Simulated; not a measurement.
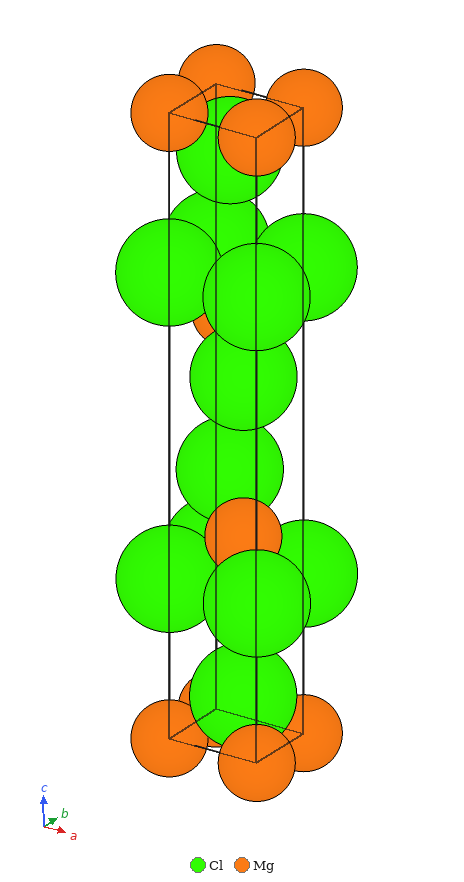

A space-filling rendering, viewed slightly off an axis. One drawn cell (a repeat of the simulation cell) is framed, with atoms on its boundary repeated.

MgCl2, a = 3.625 Å, b = 3.555 Å, c = 17.515 Å, α = 90.00°, β = 90.00°, γ = 118.09°. Strictly the space group is P-1 (No. 2, within 0.01 Å). It is a distorted form of a rhombohedral (trigonal R) structure, space group R-3m (No. 166) within 0.25 Å: cadmium chloride (CdCl₂) type. The cell started as a structure type filled with these elements by a generator (whether the compound takes this form wasn't checked). The cell was then strained or its atoms displaced on purpose. It went into a calculation with the program.

This one geometry was computed with an electronic-structure code (DFT, plane waves, PAW) at three levels of theory: PBE, HSE06 and r2SCAN.

### How does the band gap change with the level of theory?

PBE: a gap of 5.54 eV, direct; r2SCAN: a gap of 6.40 eV, direct; HSE06: a gap of 6.94 eV, direct.

### Collect the results in a table.

| level | cutoff (eV) | k-mesh of the run's cell | gap (eV) | pressure (GPa) |
| --- | --- | --- | --- | --- |
| PBE | 420 | 8×8×8 | 5.54 | 2.1 |
| HSE06 | 420 | 6×6×6 | 6.94 | 0.9 |
| r2SCAN | 500 | 8×8×8 | 6.40 | 0.7 |

Gaps are taken on the k-mesh, the band path or extra points of each run.

Wall times with 3 atoms in the input: PBE single point, 3.6 s; r2SCAN single point, 7.2 s; HSE06 single point, 60 s. They ran on 4 threads of Intel Xeon Platinum 8488C (Sapphire Rapids). Launch command: `dft run input.yaml --threads 4 --pin off --max-ram 3686MiB --backend cpu --events-out ev --progress --plain --runs-dir out`. Each time covers all that its run computed. The hosts were shared, and the program was a development build.
